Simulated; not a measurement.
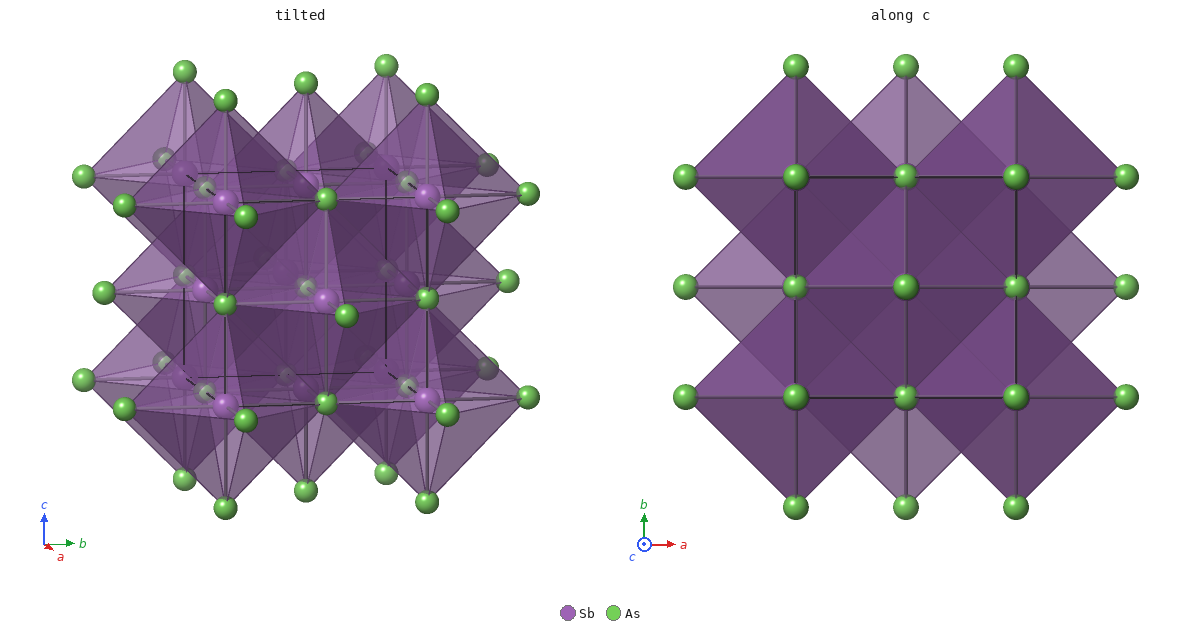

The image is a polyhedral drawing of a crystal, viewed slightly off an axis and along the c axis. Atoms at the boundary of the conventional unit cell (the box) are drawn once for each face, edge or corner they touch. Some atoms of the next cells are drawn as well.

SbAs, rock salt (NaCl type), space group Fm-3m (No. 225), a = 5.850 Å, b = 5.850 Å, c = 5.850 Å, α = 90.00°, β = 90.00°, γ = 90.00°. The initial geometry was a structure based on an entry of the Crystallography Open Database. Earlier steps of the study, as a rule a relaxation of our own, may have changed the cell and positions, so they can lie some per cent off the listed ones. The program was used for an electronic-structure calculation on it.

This one geometry was computed with an electronic-structure code (DFT, plane waves, PAW) at three levels of theory: PBE, r2SCAN and PBE with spin-orbit coupling.

Question: Which level gives the highest pressure at this volume, and what does that say about its equilibrium volume?

Answer: Highest: PBE (0.0 GPa) and PBE with spin-orbit coupling (0.1 GPa), which points to the largest equilibrium volume. Lowest, with the smallest volume: r2SCAN (-1.6 GPa). Levels within 0.5 GPa of each other can't be told apart.

Question: How does the band gap change with the level of theory?

Answer: All levels give a metal, though semilocal functionals underestimate gaps and can close a small one.

Question: Collect the results in a table.

Answer:
| level | cutoff (eV) | k-mesh of the run's cell | gap (eV) | pressure (GPa) |
| --- | --- | --- | --- | --- |
| PBE | 420 | 16×16×16 | metal | 0.0 |
| r2SCAN | 500 | 16×16×16 | metal | -1.6 |
| PBE with spin-orbit coupling | 420 | 16×16×16 | metal | 0.1 |

Gaps are taken on the k-mesh, the band path or extra points of each run.

Wall-clock times with 2 atoms in the input: PBE single point, 29 s; r2SCAN single point, 51 s; PBE single point with spin-orbit coupling, 90 s. They ran on one thread of Arm Neoverse V1. Launch command: `dft run input.yaml --threads 1 --pin off --max-ram 2560MiB --backend cpu --events-out ev --progress --plain --runs-dir out`. This isn't a like-for-like benchmark. The hosts were shared with other jobs. The program was a development build.
